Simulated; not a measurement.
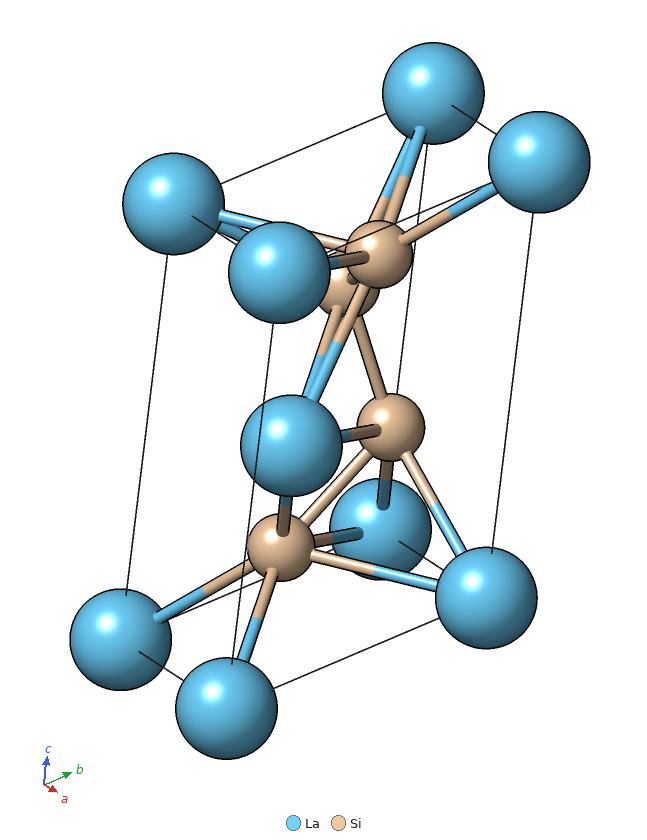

Drawn in the ball-and-stick manner and seen slightly off an axis. One simulation cell is framed, with atoms on its boundary repeated.

```xyz
6
Lattice="0.0000 4.3084 0.0000 4.3084 0.0000 0.0000 2.1542 2.1542 -6.8320" Properties=species:S:1:pos:R:3 pbc="T T T"
La    0.0000    0.0000    0.0000
La    2.1542    4.3084   -3.4160
Si    2.1542    2.1542   -1.1751
Si    4.3084    2.1542   -4.5911
Si    4.3084    2.1542   -2.2409
Si    4.3084    4.3084   -5.6569
```

Run with DFT, PAW plane waves, PBE and these settings: a plane-wave cutoff of 420 eV, an 8×8×8 k-point mesh, Fermi-Dirac smearing of 0.1 eV, no spin polarisation.

**How charged are the atoms, by the Bader scheme?**

La +1.31 e; Si -0.65 e.

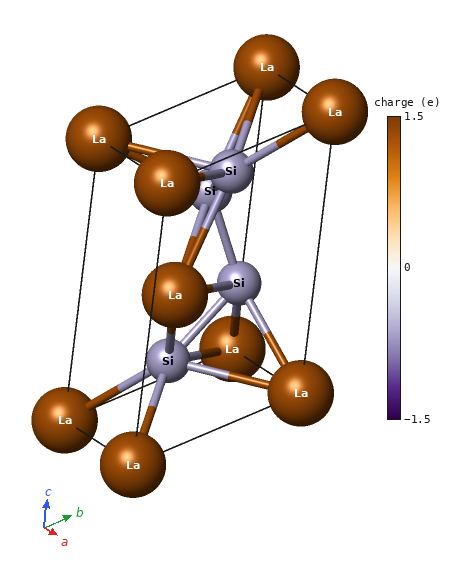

The atoms coloured by those charges.

Note that this is a generated cell, made by putting these elements into a known structure type (the compound may or may not exist in this form), and that it hasn't been relaxed. The program was used for an electronic-structure calculation on it.

Cost: the run behind this (6 atoms in its input) took 54 s of wall time on one thread (processor not recorded). The program was a development build.
